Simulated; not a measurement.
Structure (in its standard cell), the geometry relaxed with DFT, PAW plane waves, pbe; the starting structure was generated, so it need not be a known form of this composition:

```cif
data_structure
_symmetry_space_group_name_H-M 'P 1'
_symmetry_Int_Tables_number 1
_cell_length_a 3.3049
_cell_length_b 3.3049
_cell_length_c 3.3049
_cell_angle_alpha 90.000
_cell_angle_beta 90.000
_cell_angle_gamma 90.000
_cell_volume 36.10
loop_
_atom_site_label
_atom_site_type_symbol
_atom_site_fract_x
_atom_site_fract_y
_atom_site_fract_z
_atom_site_occupancy
Zr1 Zr 0.50000 0.50000 0.50000 1
Ir1 Ir 0.00000 0.00000 0.00000 1
```

### Predict the [110] zone-axis pattern (200 kV, kinematic, B = 0.3 Å²).

The spots form a rectangular net whose two shortest vectors correspond to d = 3.30 Å and 2.34 Å, 90.0° apart. They are 0 0 1 and 1 -1 0. The pattern has symmetry 2mm. No reflection of this zone is absent.

Strongest reflections with d > 0.81 Å, one of each family (|F|² from tabulated Gaussian fits of the electron scattering factors, times a small damping for the curvature of the Ewald sphere):

| hkl | d (Å) | I (strongest = 100) |
| --- | --- | --- |
| 1 -1 0 | 2.337 | 100 |
| 0 0 2 | 1.652 | 52 |
| 1 -1 2 | 1.349 | 33 |
| 2 -2 0 | 1.168 | 23 |
| 2 -2 2 | 0.954 | 13 |
| 0 0 4 | 0.826 | 8 |

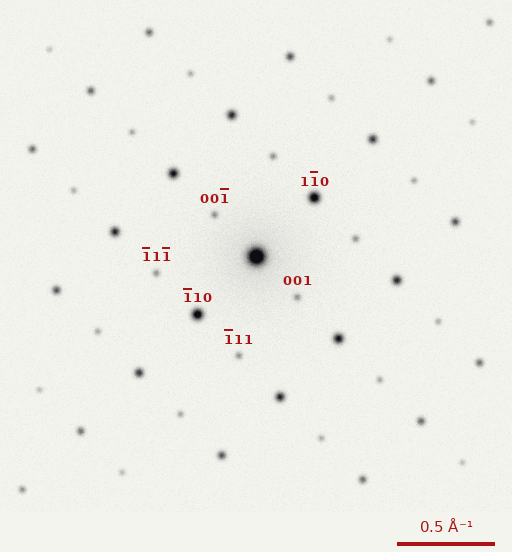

Calculated pattern, seen from the source side with [110] pointing towards the source.

The run behind this (2 atoms in its input) needed 11 s (wall time) on 2 threads of Arm Neoverse V1. Command: `dft run input.yaml --threads 2 --pin off --max-ram 3584MiB --backend cpu --events-out ev --progress --plain --runs-dir out`. The host was shared, and the program was a development build.
